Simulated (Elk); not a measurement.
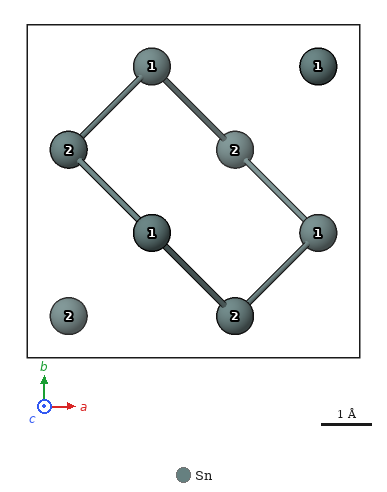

*The input geometry (ball-and-stick view of the cell 4 times as large as that of the calculation, set on its symmetry axes, along the c axis; atoms are numbered from 1 in the order of the input).*

Near neighbours in the crystal (not all of them lie inside the picture): Sn has 4 Sn at 2.88 Å.

## Density-of-states calculation, with input and output: Sn

System: Sn (Fd-3m, 2 atoms in the cell).
Method: DFT, LDA (Perdew-Wang), all-electron APW+lo, core hole, Dirac cores, scalar-relativistic bands, no spin polarisation (Elk 11.2.3 (patched build)).

The structure was built on a prototype by a generator; it need not be a known phase. It belongs to a series of runs on one base structure; here: hole of 0.5 electron in 2p3/2 of atom 1 (Sn).

Input file (elk.in)
```
tasks
  0
  10

xctype
  3

rgkmax
  7.0

gmaxvr
  12.0

lmaxapw
  8

lmaxo
  6

lmaxi
  3

nrmtscf
  1.5

nempty
  10

epspot
  1e-06

epsengy
  1e-05

maxscl
  120

lradstp
  4

swidth
  0.003

sppath
  './'

avec
  0.00000000000 6.29068339192 6.29068339192
  6.29068339192 0.00000000000 6.29068339192
  6.29068339192 6.29068339192 0.00000000000

atoms
  2
  'Sn_h1.in'
  1
  0.875000000000 0.875000000000 0.875000000000   0.000 0.000 0.000
  'Sn.in'
  1
  0.125000000000 0.125000000000 0.125000000000   0.000 0.000 0.000

ngridk
  7 7 7

wplot
  150 100 1
  -0.45 0.75
```

Hardware: 1 thread of Intel Xeon (Granite Rapids), 64 GiB of memory available, shared host.

Run as:
```bash
OMP_NUM_THREADS=1 elk
```

Standard output
```
┌─────────────────────────────────┐
│ Elk code version 11.2.3 started │
└─────────────────────────────────┘

┌──────────────────┐
│ Current task : 0 │
└──────────────────┘

Info(findsymcrys): atomic basis shift (lattice) :
  0.1250000000      0.1250000000      0.1250000000
See GEOMETRY.OUT for new atomic positions

┌───────────────────┐
│ Current task : 10 │
└───────────────────┘

Info(writedos):
 Total density of states written to TDOS.OUT

 Partial density of states written to PDOS_Sss_Aaaaa.OUT
 for all species and atoms

 Spin-quantisation axis :    0.000000000       0.000000000       1.000000000

 Eigenvalues of a random matrix symmetrised with the site
 symmetries in the Yₗₘ basis written to ELMIREP.OUT for all
 species and atoms. Degenerate eigenvalues correspond to
 irreducible representations of each site symmetry group

 Interstitial density of states written to IDOS.OUT

 Fermi energy is at zero in plots

 DOS units are states/Hartree/unit cell

┌──────────────────┐
│ Elk code stopped │
└──────────────────┘
```

INFO.OUT (set-up, first and last loops)
```
┌─────────────────────────┐
│ Elk code version 11.2.3 │
└─────────────────────────┘

All units are atomic (Hartree, Bohr, etc.)

┌─────────────────────────────────────────────────┐
│ Ground-state run starting from atomic densities │
└─────────────────────────────────────────────────┘

Lattice vectors :
   0.000000000       6.290683392       6.290683392
   6.290683392       0.000000000       6.290683392
   6.290683392       6.290683392       0.000000000

Reciprocal lattice vectors :
 -0.4994040326      0.4994040326      0.4994040326
  0.4994040326     -0.4994040326      0.4994040326
  0.4994040326      0.4994040326     -0.4994040326

Unit cell volume      :    497.8786223
Brillouin zone volume :   0.4982142279

Muffin-tin inner radius fraction :   0.1000000000E-01

Nuclei treated as point charges

Species : 1 (Sn_h1)
 parameters loaded from : Sn_h1.in
 name : tin
 nuclear charge    :   -50.00000000
 electronic charge :    50.00000000
 atomic mass :    216395.0922
 muffin-tin radius :    2.580000000
 number of radial points in muffin-tin :    897
 inner part over the whole radius :   0.9839056278E-02
 number on inner part of muffin-tin    :    645
 approximate nuclear radius :   0.8828114845E-04
 number of mesh points to nuclear radius :    336
 atomic positions (lattice), magnetic fields (Cartesian) :
  1 :   0.00000000  0.00000000  0.00000000    0.00000000  0.00000000  0.00000000

Species : 2 (Sn)
 parameters loaded from : Sn.in
 name : tin
 nuclear charge    :   -50.00000000
 electronic charge :    50.00000000
 atomic mass :    216395.0922
 muffin-tin radius :    2.580000000
 number of radial points in muffin-tin :    897
 inner part over the whole radius :   0.9839056278E-02
 number on inner part of muffin-tin    :    645
 approximate nuclear radius :   0.8828114845E-04
 number of mesh points to nuclear radius :    336
 atomic positions (lattice), magnetic fields (Cartesian) :
  1 :   0.25000000  0.25000000  0.25000000    0.00000000  0.00000000  0.00000000

Total number of atoms per unit cell :    2
Total muffin-tin volume :    143.8724777
 ratio of muffin-tin to unit cell volume :   0.2889709886

Spin treatment :
 spin-unpolarised

Number of Bravais lattice symmetries :   48
Number of crystal symmetries         :   24
Crystal has no inversion symmetry
Complex Hermitian eigensolver will be used

k-point grid :      7     7     7
k-point offset :    0.000000000       0.000000000       0.000000000
k-point set is reduced with full crystal symmetry group
Total number of k-points :       30

Muffin-tin radius times maximum |G+k| :    7.000000000
 using average radius
Maximum |G+k| for APW functions       :    2.713178295
Maximum (1/2)|G+k|²                   :    3.680668229
Maximum |G| for potential and density :    12.00000000
Constant for pseudocharge density :    8
 order of it for each species :   15  15
 order of it for pair densities of each species (exact exchange by exxq0 0: 15) :   10  10
Radial integration step length :    4

G-vector grid sizes :     35    35    35
Number of G-vectors :    14361

Maximum angular momentum used for
 APW functions            :    8
 outer part of muffin-tin :    6
 inner part of muffin-tin :    3

Total nuclear charge    :   -100.0000000
Total core charge       :    59.50000000
Total valence charge    :    40.50000000
Total excess charge     :    0.000000000
Total electronic charge :    100.0000000

Effective Wigner radius, rₛ :    1.059282075

Number of empty states         :     20
Total number of valence states :     41
Total number of core states    :     60

Third-order local-orbitals added for an l without core states : T
Total number of local-orbitals :     34

Exchange-correlation functional :      3     0     0
 Perdew-Wang/Ceperley-Alder, Phys. Rev. B 45, 13244 (1992)
 gradient requirement :    0
 local density approximation (LDA)

Smearing type :    3
 Fermi-Dirac
Smearing width :   0.3000000000E-02
Effective electronic temperature (K) :    947.3250744

Mixing type :    3
 Broyden mixing, J. Phys. A: Math. Gen. 17, L317 (1984)

Kohn-Sham potential initialised from atomic data

┌──────────────────────────────┐
│ Self-consistent loop started │
└──────────────────────────────┘

┌─────────────────┐
│ Loop number : 1 │
└─────────────────┘

Energies :
 Fermi                       :     0.72969853118219E-01
 sum of occupied eigenvalues :     -7442.3592118135
 electron kinetic            :      12921.709504088
 core electron kinetic       :      12433.147130193
 Coulomb                     :     -24880.922695138
 Coulomb potential           :     -19938.601792591
 nuclear-nuclear             :     -1070.3920604249
 electron-nuclear            :     -27701.663283508
 Hartree                     :      3891.1326487948
 Madelung                    :     -14911.621798843
 xc potential                :     -425.46692331069
 exchange                    :     -307.72060170809
 correlation                 :     -9.5516655559014
 electron entropic           :    -0.13644288729255E-02
 total energy                :     -12276.486822743

Charges :
 core                        :    59.50000000
 valence                     :    40.50000000
 interstitial                :    3.792073477
 muffin-tins (core leakage)
  species : 1 (Sn_h1)
   atom 1                    :    48.08213315     (  0.6044833817E-04)
  species : 2 (Sn)
   atom 1                    :    48.12579337     (  0.7799792972E-04)
 total in muffin-tins        :    96.20792652
 total calculated charge     :    99.99978489
 total charge                :    100.0000000
 error                       :   0.2151141819E-03

┌─────────────────┐
│ Loop number : 2 │
└─────────────────┘

Energies :
 Fermi                       :     0.73694418343353E-01
 sum of occupied eigenvalues :     -7442.3147285498
 electron kinetic            :      12921.745685517
 core electron kinetic       :      12433.156206026
 Coulomb                     :     -24880.959228443
 Coulomb potential           :     -19938.604161626
 nuclear-nuclear             :     -1070.3920604249
 electron-nuclear            :     -27701.733349296
 Hartree                     :      3891.1661812780
 Madelung                    :     -14911.657147630
 xc potential                :     -425.45625244099
 exchange                    :     -307.72199011286
 correlation                 :     -9.5516860197231
 electron entropic           :    -0.13650432788369E-02
 total energy                :     -12276.488584102

Charges :
 core                        :    59.50000000
 valence                     :    40.50000000
 interstitial                :    3.792485186
 muffin-tins (core leakage)
  species : 1 (Sn_h1)
   atom 1                    :    48.08141768     (  0.6042855158E-04)
  species : 2 (Sn)
   atom 1                    :    48.12609713     (  0.7796274600E-04)
 total in muffin-tins        :    96.20751481
 total calculated charge     :    99.99978493
 total charge                :    100.0000000
 error                       :   0.2150712652E-03

RMS change in Kohn-Sham potential (target) :   0.2752323541E-01 (  0.1000000000E-05)
Absolute change in total energy (target)   :   0.1761359119E-02 (  0.1000000000E-04)

[... loops left out ...]

┌──────────────────┐
│ Loop number : 16 │
└──────────────────┘

Energies :
 Fermi                       :     0.15440078896184
 sum of occupied eigenvalues :     -7435.6951918405
 electron kinetic            :      12924.073530917
 core electron kinetic       :      12434.021786339
 Coulomb                     :     -24882.894049654
 Coulomb potential           :     -19938.938848750
 nuclear-nuclear             :     -1070.3920604249
 electron-nuclear            :     -27705.234057114
 Hartree                     :      3892.7320678847
 Madelung                    :     -14913.424625279
 xc potential                :     -420.82987400726
 exchange                    :     -307.79111682878
 correlation                 :     -9.5524447021659
 electron entropic           :    -0.14251879289917E-02
 total energy                :     -12276.165505456

Charges :
 core                        :    59.50000000
 valence                     :    40.50000000
 interstitial                :    3.835286297
 muffin-tins (core leakage)
  species : 1 (Sn_h1)
   atom 1                    :    48.03675744     (  0.5881934406E-04)
  species : 2 (Sn)
   atom 1                    :    48.12795626     (  0.7565204002E-04)
 total in muffin-tins        :    96.16471370
 total calculated charge     :    99.99978632
 total charge                :    100.0000000
 error                       :   0.2136794999E-03

RMS change in Kohn-Sham potential (target) :   0.6261513385E-08 (  0.1000000000E-05)
Absolute change in total energy (target)   :   0.4988889486E-05 (  0.1000000000E-04)

Convergence targets achieved

┌──────────────────┐
│ Loop number : 17 │
└──────────────────┘

Energies :
 Fermi                       :     0.15440079130552
 sum of occupied eigenvalues :     -7435.6951916255
 electron kinetic            :      12924.073530985
 core electron kinetic       :      12434.021786402
 Coulomb                     :     -24882.894049703
 Coulomb potential           :     -19938.938848820
 nuclear-nuclear             :     -1070.3920604249
 electron-nuclear            :     -27705.234057157
 Hartree                     :      3892.7320678788
 Madelung                    :     -14913.424625293
 xc potential                :     -420.82987379086
 exchange                    :     -307.79111682957
 correlation                 :     -9.5524447021551
 electron entropic           :    -0.14251879213183E-02
 total energy                :     -12276.165505438

Charges :
 core                        :    59.50000000
 valence                     :    40.50000000
 interstitial                :    3.835286303
 muffin-tins (core leakage)
  species : 1 (Sn_h1)
   atom 1                    :    48.03675744     (  0.5881934452E-04)
  species : 2 (Sn)
   atom 1                    :    48.12795626     (  0.7565204091E-04)
 total in muffin-tins        :    96.16471370
 total calculated charge     :    99.99978632
 total charge                :    100.0000000
 error                       :   0.2136795021E-03

┌──────────────────────────────┐
│ Self-consistent loop stopped │
└──────────────────────────────┘

Wrote STATE.OUT
```

File EVALCORE.OUT
```
Species :    1 (Sn_h1), atom :    1
 n =  1, l =  0, k =  1 :   -1067.574264
 n =  2, l =  0, k =  1 :   -162.4910363
 n =  2, l =  1, k =  1 :   -152.2843048
 n =  2, l =  1, k =  2 :   -143.7427922
 n =  3, l =  0, k =  1 :   -31.42415423
 n =  3, l =  1, k =  1 :   -27.19884580
 n =  3, l =  1, k =  2 :   -25.62022281
 n =  3, l =  2, k =  2 :   -18.10537217
 n =  3, l =  2, k =  3 :   -17.77155120
 n =  4, l =  0, k =  1 :   -4.809957149

Species :    2 (Sn), atom :    1
 n =  1, l =  0, k =  1 :   -1064.022206
 n =  2, l =  0, k =  1 :   -160.3664244
 n =  2, l =  1, k =  1 :   -149.8602548
 n =  2, l =  1, k =  2 :   -141.3961086
 n =  3, l =  0, k =  1 :   -30.68521550
 n =  3, l =  1, k =  1 :   -26.41078906
 n =  3, l =  1, k =  2 :   -24.86537595
 n =  3, l =  2, k =  2 :   -17.28143602
 n =  3, l =  2, k =  3 :   -16.96203510
 n =  4, l =  0, k =  1 :   -4.604242144
```

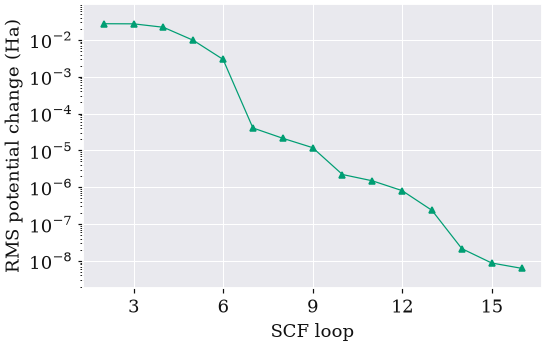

*Convergence of the self-consistent field: RMS potential change against the SCF loop.*

The residual falls at every step.

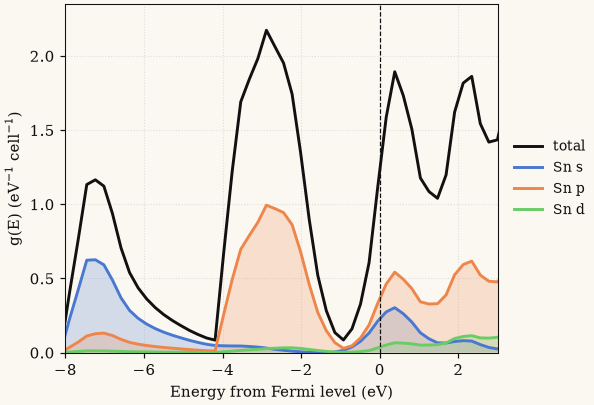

*Density of states (resolved by atom and angular momentum inside the muffin-tin spheres), with energies from the Fermi level.*

Summary

```csv
quantity,value
outcome,converged
space group (tolerance 0.01 Å),Fd-3m (227)
total energy,−12276.165505 hartree
Fermi energy,0.154401 hartree
wall time,17 s
peak memory,0.07 GiB
```
